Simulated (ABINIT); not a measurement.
Phonon calculation, with input and output: MnSi (part 1 of 3)

The run: phonon calculation of MnSi (F-43m, 2 atoms in the cell). Method and program: Kohn-Sham DFT of a periodic cell, LDA, DFT+U, JTH PAW LDA v2.0, spin-polarised (ABINIT 10.8.3).

The structure was made by swapping elements on the sites of another compound; it need not be a known phase.

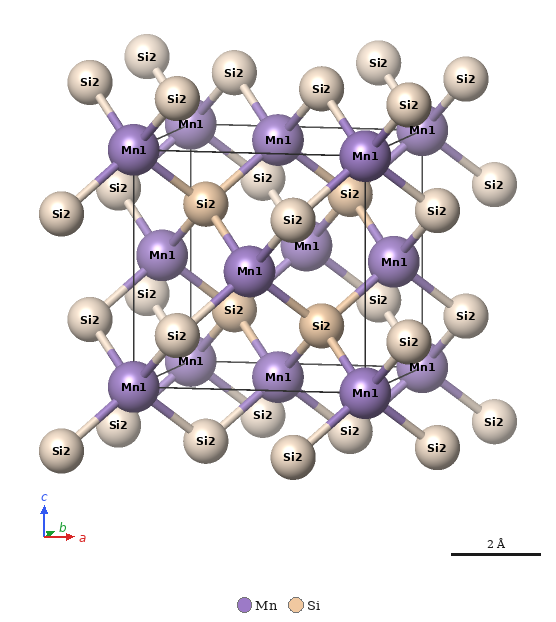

Fig. 1: The structure as given in the input (ball-and-stick view of the cell 4 times as large as that of the calculation, set on its symmetry axes, seen slightly off an axis; neighbours outside the cell are drawn fainter; atoms are numbered from 1 in the order of the input). An atom can appear more than once, as a periodic image. Near neighbours in the periodic cell (some may lie outside the picture): Mn has 4 Si at 2.32 Å; Si has 4 Mn at 2.32 Å.

Summary

- outcome: converged
- space group (tolerance 0.01 Å): F-43m (216)
- electrons treated: 19
- free energy: −2958.1719 eV
- Fermi energy: 4.616 eV
- net moment of the cell: 2.74 μB
- pressure: −0.58 GPa
- largest force (length of the vector): under 0.001 eV/Å
- hardware: 1 thread of Arm Neoverse V2, 24 GiB of memory available, shared host
- wall time: 7.8 min
- peak memory: 0.5 GiB

Remarks

The settings depart from the standard set-up of this series, which can bear on the numbers. Points of doubt noted for this run: k mesh coarse for metal response.

The input
```
# Datasets
ndtset 2

# Pseudopotentials
pp_dirpath "./"
pseudos "Mn.LDA_PW-JTH.xml, Si.LDA_PW-JTH.xml"

# Structure
acell 7.1742928923 7.1742928923 7.1742928923
rprim
     0.0000000000     0.7071067812     0.7071067812
     0.7071067812     0.0000000000     0.7071067812
     0.7071067812     0.7071067812     0.0000000000
ntypat 2
znucl 25 14
natom 2
typat 1 2
chkprim 0
chksymtnons 0
tolsym 1.0e-6
xred
            0.0            0.0            0.0
            1/4            1/4            1/4

# Plane-wave basis
ecut 707.496042 eV
pawecutdg 48.0
ecutsm 0.5

# k points
ngkpt 4 4 4
nshiftk 4
shiftk
     0.5000000000     0.5000000000     0.5000000000
     0.5000000000     0.0000000000     0.0000000000
     0.0000000000     0.5000000000     0.0000000000
     0.0000000000     0.0000000000     0.5000000000

# Exchange and correlation
ixc 7

# Bands and occupations
nband 19
occopt 3
tsmear 0.05 eV

# Spin
nsppol 2
spinat
     0.0000000000     0.0000000000     4.0000000000
     0.0000000000     0.0000000000     0.0000000000

# DFT+U
usepawu 4
lpawu 2 -1
upawu 5.0 0.0 eV
jpawu 0.5 0.0 eV
dmatpuopt 3

# SCF cycle
nstep 80

# Output
prteig 0
prtebands 0
prtwf 0
prtden 0
prtpot 0

# Dataset 1: ground state
kptopt1 1
tolvrs1 1.0e-11
prtwf1 1
tolwfr1 1.0e-14
nbdbuf1 4
nline1 6

# Dataset 2: response at q = 0 to atomic displacements
rfphon2 1
rfatpol2 1 2
rfdir2 1 1 1
getwfk2 1
kptopt2 2
nqpt2 1
qpt2 0.0 0.0 0.0
tolvrs2 1.0e-5
```

File mrgddb.in
```
merged_DDB
MnSi
2
runo_DS1_DDB
runo_DS2_DDB
```

File anaddb.abi
```
ddb_filepath "merged_DDB"
output_file "anaddb.abo"
outdata_prefix "ana"
asr 2
chneut 0
dipdip 0
dieflag 0
enunit 0
eivec 1
nph1l 1
qph1l 0.0 0.0 0.0 1.0
```

Command:
```bash
abinit run.abi > log 2>&1
mrgddb < mrgddb.in > mrgddb.log 2>&1
anaddb anaddb.abi > anaddb.log 2>&1
```

Output
```
.Version 10.8.3 of ABINIT
 DATASET    1 : space group F-4 3 m (#216); Bravais cF (face-center cubic)
================================================================================
 Values of the parameters that define the memory need for DATASET  1.
     intxc =       0    ionmov =       0      iscf =      17    lmnmax =      18
     lnmax =       6     mgfft =      36  mpssoang =       3    mqgrid =    3001
     natom =       2  nloc_mem =       2    nspden =       2   nspinor =       1
    nsppol =       2      nsym =      24    n1xccc =       1    ntypat =       2
    occopt =       3   xclevel =       1
       mpw =        1669          nfft =       46656          nkpt =          10
 PAW method is used; the additional fine FFT grid is defined by:
   mgfftf=        48    nfftf =    110592
================================================================================
================================================================================

 DATASET    2 : space group F-4 3 m (#216); Bravais cF (face-center cubic)
================================================================================
 Values of the parameters that define the memory need for DATASET  2 (RF).
     intxc =       0      iscf =       7    lmnmax =      18     lnmax =       6
     mgfft =      36  mpssoang =       3    mqgrid =    3001     natom =       2
  nloc_mem =       2    nspden =       2   nspinor =       1    nsppol =       2
      nsym =      24    n1xccc =       1    ntypat =       2    occopt =       3
   xclevel =       1
      nfft =       46656          nkpt =         128
================================================================================
================================================================================

--------------------------------------------------------------------------------
------------- Echo of variables that govern the present computation ------------
--------------------------------------------------------------------------------
 -outvars: echo values of preprocessed input variables --------
            acell      7.1742928923E+00  7.1742928923E+00  7.1742928923E+00 Bohr
              amu      5.49380500E+01  2.80855000E+01
          chkprim           0
      chksymtnons           0
        dmatpuopt           3
             ecut      2.60000000E+01 Hartree
           ecutsm      5.00000000E-01 Hartree
           getwfk1          0
           getwfk2          1
             iscf1         17
             iscf2          7
              ixc           7
           jdtset        1    2
            jpawu      1.83746611E-02  0.00000000E+00 Hartree
                       outvar_i_n : Printing only first  50 k-points.
           kptopt1          1
           kptopt2          2
         kptrlatt        4   -4    4     -4    4    4     -4   -4    4
          kptrlen      4.05839292E+01
            lpawu           2      -1
            natom           2
            nband1         19
            nband2         19
           nbdbuf1          4
           nbdbuf2          2
           ndtset           2
            ngfft          36      36      36
          ngfftdg          48      48      48
             nkpt1         10
             nkpt2        128
            nline1          6
            nline2          4
             nqpt1          0
             nqpt2          1
           nspden           2
           nsppol           2
            nstep          80
             nsym          24
           ntypat           2
                       prtocc : prtvol=0, do not print more k-points.
                       1.000000  1.000000  1.000000  1.000000  1.000000  1.000000
                       1.000000  1.000000  1.000000  1.000000  0.000000  0.000000
                       0.000000  0.000000  0.000000  0.000000  0.000000  0.000000
                       0.000000
                       1.000000  1.000000  1.000000  1.000000  1.000000  1.000000
                       1.000000  1.000000  1.000000  1.000000  0.000000  0.000000
                       0.000000  0.000000  0.000000  0.000000  0.000000  0.000000
                       0.000000
                       1.000000  1.000000  1.000000  1.000000  1.000000  1.000000
                       1.000000  1.000000  1.000000  1.000000  0.000000  0.000000
                       0.000000  0.000000  0.000000  0.000000  0.000000  0.000000
                       0.000000
                       1.000000  1.000000  1.000000  1.000000  1.000000  1.000000
                       1.000000  1.000000  1.000000  1.000000  0.000000  0.000000
                       0.000000  0.000000  0.000000  0.000000  0.000000  0.000000
                       0.000000
                       1.000000  1.000000  1.000000  1.000000  1.000000  1.000000
                       1.000000  1.000000  1.000000  1.000000  0.000000  0.000000
                       0.000000  0.000000  0.000000  0.000000  0.000000  0.000000
                       0.000000
                       1.000000  1.000000  1.000000  1.000000  1.000000  1.000000
                       1.000000  1.000000  1.000000  1.000000  0.000000  0.000000
                       0.000000  0.000000  0.000000  0.000000  0.000000  0.000000
                       0.000000
                       1.000000  1.000000  1.000000  1.000000  1.000000  1.000000
                       1.000000  1.000000  1.000000  1.000000  0.000000  0.000000
                       0.000000  0.000000  0.000000  0.000000  0.000000  0.000000
                       0.000000
                       1.000000  1.000000  1.000000  1.000000  1.000000  1.000000
                       1.000000  1.000000  1.000000  1.000000  0.000000  0.000000
                       0.000000  0.000000  0.000000  0.000000  0.000000  0.000000
                       0.000000
                       1.000000  1.000000  1.000000  1.000000  1.000000  1.000000
                       1.000000  1.000000  1.000000  1.000000  0.000000  0.000000
                       0.000000  0.000000  0.000000  0.000000  0.000000  0.000000
                       0.000000
                       1.000000  1.000000  1.000000  1.000000  1.000000  1.000000
                       1.000000  1.000000  1.000000  1.000000  0.000000  0.000000
                       0.000000  0.000000  0.000000  0.000000  0.000000  0.000000
                       0.000000
                       1.000000  1.000000  1.000000  1.000000  1.000000  1.000000
                       1.000000  1.000000  1.000000  1.000000  0.000000  0.000000
                       0.000000  0.000000  0.000000  0.000000  0.000000  0.000000
                       0.000000
                       1.000000  1.000000  1.000000  1.000000  1.000000  1.000000
                       1.000000  1.000000  1.000000  1.000000  0.000000  0.000000
                       0.000000  0.000000  0.000000  0.000000  0.000000  0.000000
                       0.000000
                       1.000000  1.000000  1.000000  1.000000  1.000000  1.000000
                       1.000000  1.000000  1.000000  1.000000  0.000000  0.000000
                       0.000000  0.000000  0.000000  0.000000  0.000000  0.000000
                       0.000000
                       1.000000  1.000000  1.000000  1.000000  1.000000  1.000000
                       1.000000  1.000000  1.000000  1.000000  0.000000  0.000000
                       0.000000  0.000000  0.000000  0.000000  0.000000  0.000000
                       0.000000
                       1.000000  1.000000  1.000000  1.000000  1.000000  1.000000
                       1.000000  1.000000  1.000000  1.000000  0.000000  0.000000
                       0.000000  0.000000  0.000000  0.000000  0.000000  0.000000
                       0.000000
                       1.000000  1.000000  1.000000  1.000000  1.000000  1.000000
                       1.000000  1.000000  1.000000  1.000000  0.000000  0.000000
                       0.000000  0.000000  0.000000  0.000000  0.000000  0.000000
                       0.000000
                       1.000000  1.000000  1.000000  1.000000  1.000000  1.000000
                       1.000000  1.000000  1.000000  1.000000  0.000000  0.000000
                       0.000000  0.000000  0.000000  0.000000  0.000000  0.000000
                       0.000000
                       1.000000  1.000000  1.000000  1.000000  1.000000  1.000000
                       1.000000  1.000000  1.000000  1.000000  0.000000  0.000000
                       0.000000  0.000000  0.000000  0.000000  0.000000  0.000000
                       0.000000
                       1.000000  1.000000  1.000000  1.000000  1.000000  1.000000
                       1.000000  1.000000  1.000000  1.000000  0.000000  0.000000
                       0.000000  0.000000  0.000000  0.000000  0.000000  0.000000
                       0.000000
                       1.000000  1.000000  1.000000  1.000000  1.000000  1.000000
                       1.000000  1.000000  1.000000  1.000000  0.000000  0.000000
                       0.000000  0.000000  0.000000  0.000000  0.000000  0.000000
                       0.000000
                       1.000000  1.000000  1.000000  1.000000  1.000000  1.000000
                       1.000000  1.000000  1.000000  1.000000  0.000000  0.000000
                       0.000000  0.000000  0.000000  0.000000  0.000000  0.000000
                       0.000000
                       1.000000  1.000000  1.000000  1.000000  1.000000  1.000000
                       1.000000  1.000000  1.000000  1.000000  0.000000  0.000000
                       0.000000  0.000000  0.000000  0.000000  0.000000  0.000000
                       0.000000
                       1.000000  1.000000  1.000000  1.000000  1.000000  1.000000
                       1.000000  1.000000  1.000000  1.000000  0.000000  0.000000
                       0.000000  0.000000  0.000000  0.000000  0.000000  0.000000
                       0.000000
                       1.000000  1.000000  1.000000  1.000000  1.000000  1.000000
                       1.000000  1.000000  1.000000  1.000000  0.000000  0.000000
                       0.000000  0.000000  0.000000  0.000000  0.000000  0.000000
                       0.000000
                       1.000000  1.000000  1.000000  1.000000  1.000000  1.000000
                       1.000000  1.000000  1.000000  1.000000  0.000000  0.000000
                       0.000000  0.000000  0.000000  0.000000  0.000000  0.000000
                       0.000000
                       1.000000  1.000000  1.000000  1.000000  1.000000  1.000000
                       1.000000  1.000000  1.000000  1.000000  0.000000  0.000000
                       0.000000  0.000000  0.000000  0.000000  0.000000  0.000000
                       0.000000
                       1.000000  1.000000  1.000000  1.000000  1.000000  1.000000
                       1.000000  1.000000  1.000000  1.000000  0.000000  0.000000
                       0.000000  0.000000  0.000000  0.000000  0.000000  0.000000
                       0.000000
                       1.000000  1.000000  1.000000  1.000000  1.000000  1.000000
                       1.000000  1.000000  1.000000  1.000000  0.000000  0.000000
                       0.000000  0.000000  0.000000  0.000000  0.000000  0.000000
                       0.000000
                       1.000000  1.000000  1.000000  1.000000  1.000000  1.000000
                       1.000000  1.000000  1.000000  1.000000  0.000000  0.000000
                       0.000000  0.000000  0.000000  0.000000  0.000000  0.000000
                       0.000000
                       1.000000  1.000000  1.000000  1.000000  1.000000  1.000000
                       1.000000  1.000000  1.000000  1.000000  0.000000  0.000000
                       0.000000  0.000000  0.000000  0.000000  0.000000  0.000000
                       0.000000
                       1.000000  1.000000  1.000000  1.000000  1.000000  1.000000
                       1.000000  1.000000  1.000000  1.000000  0.000000  0.000000
                       0.000000  0.000000  0.000000  0.000000  0.000000  0.000000
                       0.000000
                       1.000000  1.000000  1.000000  1.000000  1.000000  1.000000
                       1.000000  1.000000  1.000000  1.000000  0.000000  0.000000
                       0.000000  0.000000  0.000000  0.000000  0.000000  0.000000
                       0.000000
                       1.000000  1.000000  1.000000  1.000000  1.000000  1.000000
                       1.000000  1.000000  1.000000  1.000000  0.000000  0.000000
                       0.000000  0.000000  0.000000  0.000000  0.000000  0.000000
                       0.000000
                       1.000000  1.000000  1.000000  1.000000  1.000000  1.000000
                       1.000000  1.000000  1.000000  1.000000  0.000000  0.000000
                       0.000000  0.000000  0.000000  0.000000  0.000000  0.000000
                       0.000000
                       1.000000  1.000000  1.000000  1.000000  1.000000  1.000000
                       1.000000  1.000000  1.000000  1.000000  0.000000  0.000000
                       0.000000  0.000000  0.000000  0.000000  0.000000  0.000000
                       0.000000
                       1.000000  1.000000  1.000000  1.000000  1.000000  1.000000
                       1.000000  1.000000  1.000000  1.000000  0.000000  0.000000
                       0.000000  0.000000  0.000000  0.000000  0.000000  0.000000
                       0.000000
                       1.000000  1.000000  1.000000  1.000000  1.000000  1.000000
                       1.000000  1.000000  1.000000  1.000000  0.000000  0.000000
                       0.000000  0.000000  0.000000  0.000000  0.000000  0.000000
                       0.000000
                       1.000000  1.000000  1.000000  1.000000  1.000000  1.000000
                       1.000000  1.000000  1.000000  1.000000  0.000000  0.000000
                       0.000000  0.000000  0.000000  0.000000  0.000000  0.000000
                       0.000000
                       1.000000  1.000000  1.000000  1.000000  1.000000  1.000000
                       1.000000  1.000000  1.000000  1.000000  0.000000  0.000000
                       0.000000  0.000000  0.000000  0.000000  0.000000  0.000000
                       0.000000
                       1.000000  1.000000  1.000000  1.000000  1.000000  1.000000
```
